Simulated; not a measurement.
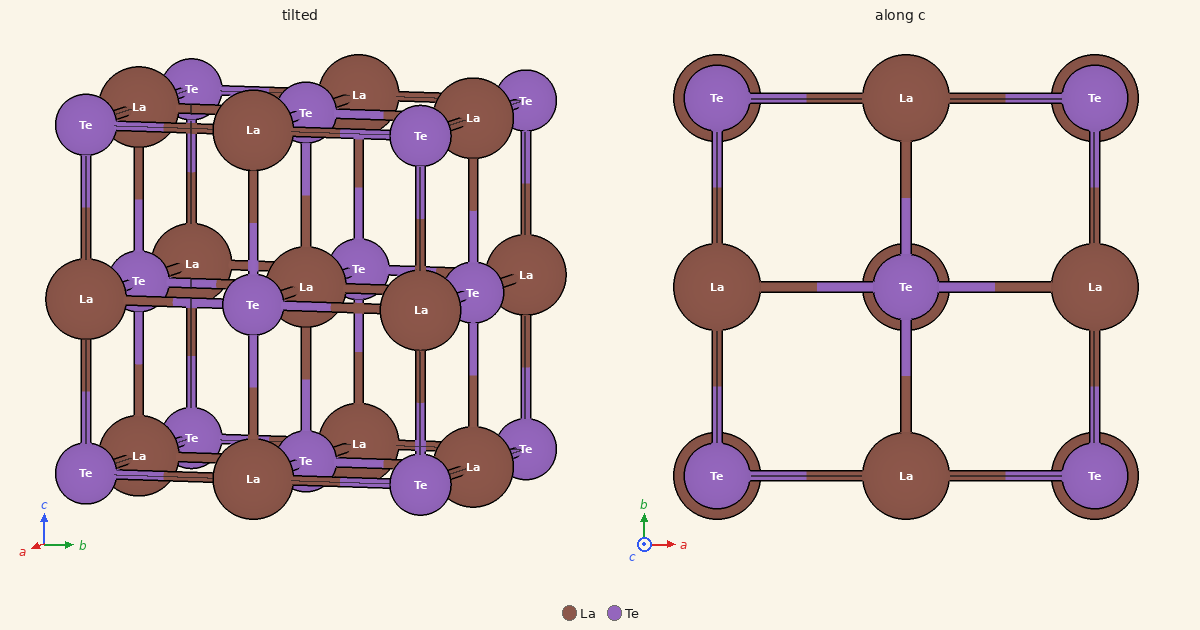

Structure drawing (ball-and-stick), viewed slightly off an axis and along the c axis. One conventional unit cell is framed, with atoms on its boundary repeated.

LaTe, rock salt (NaCl type), space group Fm-3m (No. 225), a = 6.487 Å, b = 6.487 Å, c = 6.487 Å, α = 90.00°, β = 90.00°, γ = 90.00°. Its origin is a structure type known for this compound. Earlier steps of the study may have refined or changed the cell and positions. A calculation with the program used it as input.

This one geometry was computed with an electronic-structure code (DFT, plane waves, PAW) at five levels of theory: PBE, LDA, PBE with spin-orbit coupling, r2SCAN and PBEsol.

Which level gives the highest pressure at this volume, and what does that say about its equilibrium volume?

Answer. Highest: PBE (0.0 GPa), PBE with spin-orbit coupling (0.0 GPa) and r2SCAN (0.2 GPa), which points to the largest equilibrium volume. Lowest, with the smallest volume: LDA (-3.8 GPa). Levels within 0.5 GPa of each other can't be told apart.

How does the band gap change with the level of theory?

Answer. All levels give a metal.

Collect the results in a table.

Answer.
| level | cutoff (eV) | k-mesh of the run's cell | gap (eV) | pressure (GPa) |
| --- | --- | --- | --- | --- |
| PBE | 420 | 10×10×10 | metal | 0.0 |
| LDA | 420 | 10×10×10 | metal | -3.8 |
| PBE with spin-orbit coupling | 420 | 10×10×10 | metal | 0.0 |
| r2SCAN | 500 | 10×10×10 | metal | 0.2 |
| PBEsol | 420 | 10×10×10 | metal | -2.5 |

Gaps are taken on the k-mesh, the band path or extra points of each run.

Wall-clock times with 2 atoms in the input: LDA single point, 4.8 s; PBEsol single point, 5.2 s; r2SCAN single point, 13 s; PBE single point, 20 s; PBE single point with spin-orbit coupling, 41 s. They ran on 2 threads of Arm Neoverse N1. Launch command: `dft run input.yaml --threads 2 --pin off --max-ram 3072MiB --backend cpu --events-out ev --progress --plain --runs-dir out`. The times give a sense of scale, and aren't a controlled comparison. The hosts were shared, so the times are rough. The program was a development build.
